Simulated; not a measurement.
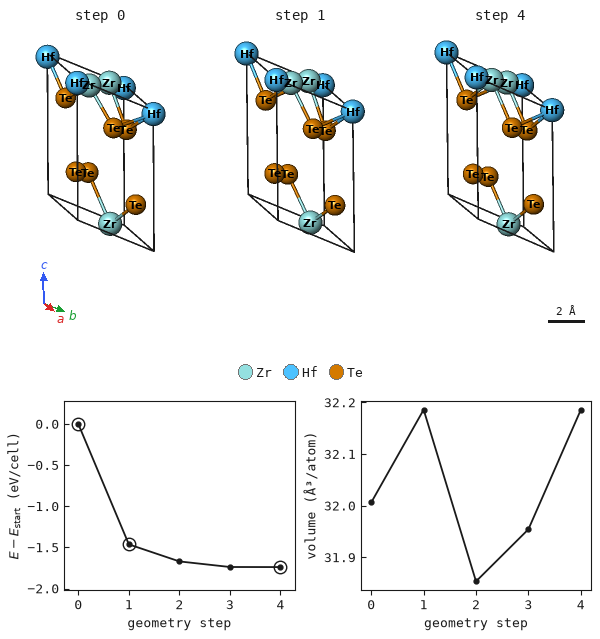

Frames of a relaxation of solid HfZr₂Te₆ (a generated structure, set up in P1) (coarse preliminary run), marked on the history of the run. A ball-and-stick model of the cell of the calculation, reduced to other axes, seen slightly off an axis. Lengths and directions refer to the drawn axes.

All numbers below come from an electronic-structure code, DFT PBE, scalar-relativistic, plane waves, PAW.

Input
```yaml
crystal:
  lattice:
    - [-3.4409886353, 5.9075527246, -0.1044466027]
    - [-6.8793514799, 0.001516001, -0.0285959]
    - [-3.4106469178, 1.8624258898, 7.0463512937]
  atoms:
    - { symbol: Zr, position: [0.333859889, 0.34565725, -0.0035567691] }
    - { symbol: Zr, position: [0.6364467322, 0.6577583519, 1.0433747833] }
    - { symbol: Hf, position: [0.0059085669, -0.0021519774, 0.0262079553] }
    - { symbol: Te, position: [0.2760181685, 0.5467400137, 0.2601609539] }
    - { symbol: Te, position: [0.8997938285, 0.2430432245, 0.2421520487] }
    - { symbol: Te, position: [0.5907337117, 0.917816307, 0.2492809932] }
    - { symbol: Te, position: [0.0853843132, 0.7682937925, 0.7436231929] }
    - { symbol: Te, position: [0.7758009738, 0.4270093131, 0.7182934414] }
    - { symbol: Te, position: [0.3960538162, 0.0958337248, 0.7204634004] }
basis:
  ecutwfc: 420
kpoints:
  mp_grid: { grid: [6, 6, 6] }
hamiltonian:
  xc: pbe
scf:
  occupations: { method: gaussian, width: 0.2 }
  lower_state_search: "off"
output:
  forces: true
  stress: true
  eigenvalues: true
relax:
  adjacent_minimum: "off"
  f_tol: 0.025
  max_steps: 60
  cell: { stress_tol: 0.25 }
```

Run as
```bash
dft run input.yaml --threads 4 --pin off --max-ram 8192MiB --backend cpu --events-out ev --progress --plain --runs-dir out
```

**Describe the path.**

The run was cut off at its time limit before the relaxation converged, so the last structure is only a point on the way. The largest move relative to the cell is that of Zr2, 0.32 Å roughly along [1 3 3]. Largest moves by element: Zr 0.32 Å, Te 0.26 Å, Hf 0.23 Å. The volume changes by +0.6 %, with a 6.834 → 6.883 Å (+0.7 %), b 6.837 → 6.880 Å (+0.6 %), c 8.047 → 8.104 Å (+0.7 %), α 113.6° → 115.1°, β 91.3° → 90.1°, γ 119.6° → 120.0°. Among the contacts that change: Zr2–Te7 3.272 → 2.919 Å, Hf3–Te5 2.572 → 2.905 Å, Zr2–Te9 3.222 → 2.918 Å, Zr2–Te8 3.201 → 2.919 Å. Among the angles between lasting bonds that change: Te6–Zr2–Te8 164.5° → 179.6°, Te5–Zr2–Te9 165.8° → 179.7°, Te6–Hf3–Te9 166.4° → 180.0°. Within 0.06 Å the space group is P1 at the start and R-3 at the end; at a tighter tolerance it can be lower. The energy falls by 1.739 eV per cell of the calculation in 4 geometry steps. Largest force component: 3.6 eV/Å at the start, 0.063 eV/Å at the end. Pressure: 0.76 GPa at the start and −0.19 GPa at the end. The run took 9.8 min on 4 threads of Arm Neoverse V1, on a shared host, peak memory 2.2 GiB. From step 0 to 1: Zr2 moves most (0.19 Å), volume +0.6 %, energy −1.463 eV per cell of the calculation. From step 1 to 4: Te4 moves most (0.17 Å), energy −0.276 eV per cell of the calculation.

| step | E − E(0), meV/atom | largest force component, eV/Å | pressure, GPa | volume, Å³/atom |
| --- | --- | --- | --- | --- |
| 0 | 0.00 | 3.6309 | 0.76 | 32.006 |
| 1 | -162.55 | 0.8181 | -1.24 | 32.186 |
| 2 | -185.57 | 0.3805 | 1.03 | 31.854 |
| 3 | -193.11 | 0.0420 | 0.08 | 31.954 |
| 4 | -193.21 | 0.0631 | -0.19 | 32.186 |

Limits of the set-up: without a dispersion correction the spacing of layers or molecules that only dispersion holds together is unreliable.
